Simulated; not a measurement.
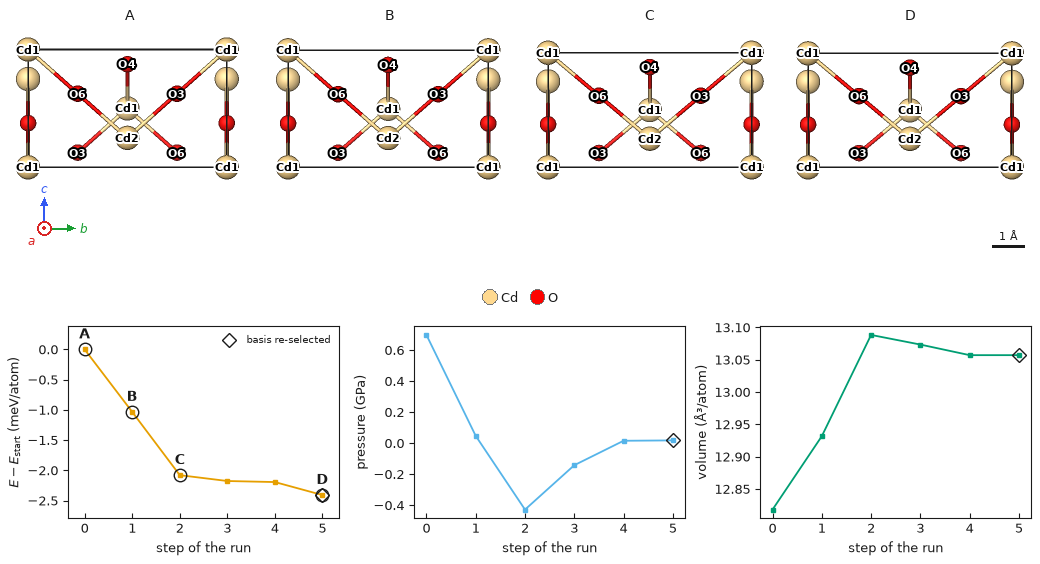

Frames of a relaxation of crystalline CdO$_{2}$ (built on the SiO2-122 type type), marked on the history of the run. A ball-and-stick model of the conventional cell (2 times the calculation's cell), seen along the a axis. Lengths and directions refer to the drawn axes.

Theory: DFT, r2SCAN+rVV10, plane waves, PAW.

Input
```yaml
crystal:
  lattice:
    - [-3.1888234109, 3.1888234109, 1.890858416]
    - [3.1888234109, -3.1888234109, 1.890858416]
    - [3.1888234109, 3.1888234109, -1.890858416]
  atoms:
    - { symbol: Cd, position: [0.0, 0.0, 0.0] }
    - { symbol: Cd, position: [0.75, 0.25, 0.5] }
    - { symbol: O, position: [0.375, 0.6250006285, 0.7500006285] }
    - { symbol: O, position: [1.3750006285, 0.625, 1.2500006285] }
    - { symbol: O, position: [0.3749993715, 0.125, -0.2500006285] }
    - { symbol: O, position: [0.875, -0.3750006285, 0.2499993715] }
kpoints:
  mp_grid: { grid: [8, 8, 8] }
hamiltonian:
  xc: r2scan
  dispersion: rvv10
scf:
  occupations: { method: fermi_dirac, width: 0.03 }
relax:
  f_tol: 0.01
  cell: {}
  max_steps: 120
```

Launched with:
```bash
dft run input.yaml --threads 2 --pin off --max-ram 20275MiB --backend cpu --events-out ev --progress --plain --runs-dir out
```

### Describe the path.

The atoms keep their places relative to the cell (all moves are under 0.005 Å). The volume changes by +1.9 %, with a = b 6.378 → 6.545 Å (+2.6 %), c 3.782 → 3.658 Å (−3.3 %). Bond angles that change, for instance: O3–Cd1–O6 96.7° → 100.0°. The space group stays I4_1/amd (No. 141). Over 4 accepted moves (5 points after the start) the energy falls by 2.4 meV per atom. All forces vanish by symmetry, so only the cell relaxes. Pressure: 0.70 GPa at the start and 0.02 GPa at the end. The SCF was repeated once at an unchanged geometry on a basis and grid sized afresh for the cell, which shifted the energy by 0.2 meV per atom at most. Cost: 48 s on 2 threads of AMD EPYC 7R13 Processor (Zen 3), on a shared host, peak memory 1.1 GiB. Energy changes below include the shifts from bases selected anew. From step 0 to 1: volume +0.9 %, energy −1.0 meV per atom. From step 1 to 2: volume +1.2 %, energy −1.0 meV per atom. From step 2 to 5: volume −0.2 %, energy −0.3 meV per atom.

| step | E − E(0), meV/atom | pressure, GPa | volume, Å³/atom | note |
| --- | --- | --- | --- | --- |
| 0 | 0.00 | 0.70 | 12.818 |  |
| 1 | -1.03 | 0.05 | 12.932 |  |
| 2 | -2.08 | -0.43 | 13.088 |  |
| 3 | -2.17 | -0.14 | 13.074 |  |
| 4 | -2.19 | 0.02 | 13.057 |  |
| 5 | -2.41 | 0.02 | 13.057 | same geometry, new basis |
